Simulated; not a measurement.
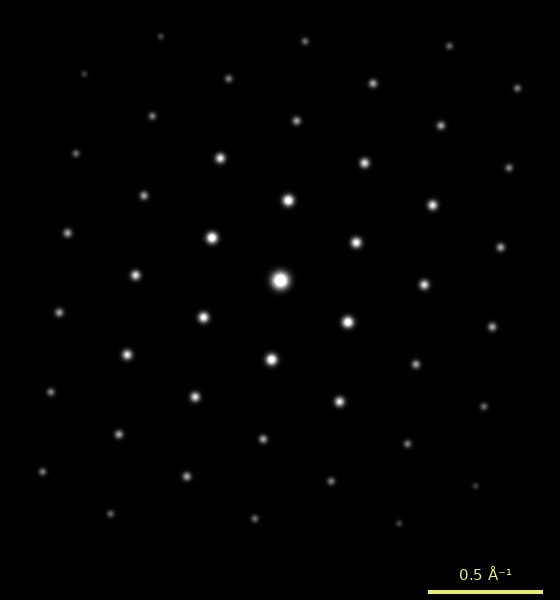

Simulated selected-area electron diffraction pattern (200 kV, kinematic approximation, thin crystal, B = 0.5 Å² for all atoms).

It belongs to LuBi2ClO4, space group P4/mmm (No. 123), a = 3.79 Å, c = 8.63 Å. Structure: coordinates from a relaxation (final pressure about 5 GPa) with the program, DFT, PAW plane waves, r2scan; the starting structure was generated, so it need not be a known form of this composition.

```cif
data_structure
_symmetry_space_group_name_H-M 'P4/mmm'
_symmetry_Int_Tables_number 123
_cell_length_a 3.7881
_cell_length_b 3.7881
_cell_length_c 8.6285
_cell_angle_alpha 90.000
_cell_angle_beta 90.000
_cell_angle_gamma 90.000
_cell_volume 123.81
loop_
_atom_site_label
_atom_site_type_symbol
_atom_site_symmetry_multiplicity
_atom_site_Wyckoff_symbol
_atom_site_fract_x
_atom_site_fract_y
_atom_site_fract_z
_atom_site_occupancy
Cl1 Cl 1 b 0.00000 0.00000 0.50000 1
Bi1 Bi 2 h 0.50000 0.50000 0.71559 1
O1 O 4 i 0.50000 0.00000 0.84565 1
Lu1 Lu 1 a 0.00000 0.00000 0.00000 1
```

> Which low-index zone axis gives this pattern?

The spots form a centred rectangular net with both shortest vectors at d = 2.85 Å, 64.2° apart. They index as -1 0 2 and 0 -1 2, so the zone axis is [221] (or an equivalent direction of <221>).

> List the strongest reflections.

Strongest reflections with d > 0.87 Å, one of each family (|F|² from tabulated Gaussian fits of the electron scattering factors, times a small damping for the curvature of the Ewald sphere):

| hkl | d (Å) | I (strongest = 100) |
| --- | --- | --- |
| 1 0 -2 | 2.847 | 100 |
| 1 -1 0 | 2.679 | 62 |
| 1 1 -4 | 1.680 | 41 |
| 2 -2 0 | 1.339 | 41 |
| 2 -1 -2 | 1.577 | 35 |
| 3 -1 -4 | 1.047 | 13 |

Cost: the run behind this (8 atoms in its input) took 2 min (wall time) on 2 threads (processor not recorded). Command: `dft run input.yaml --threads 2 --pin off --max-ram 2560MiB --backend cpu --events-out ev --progress --plain --runs-dir out`. The program was a development build.
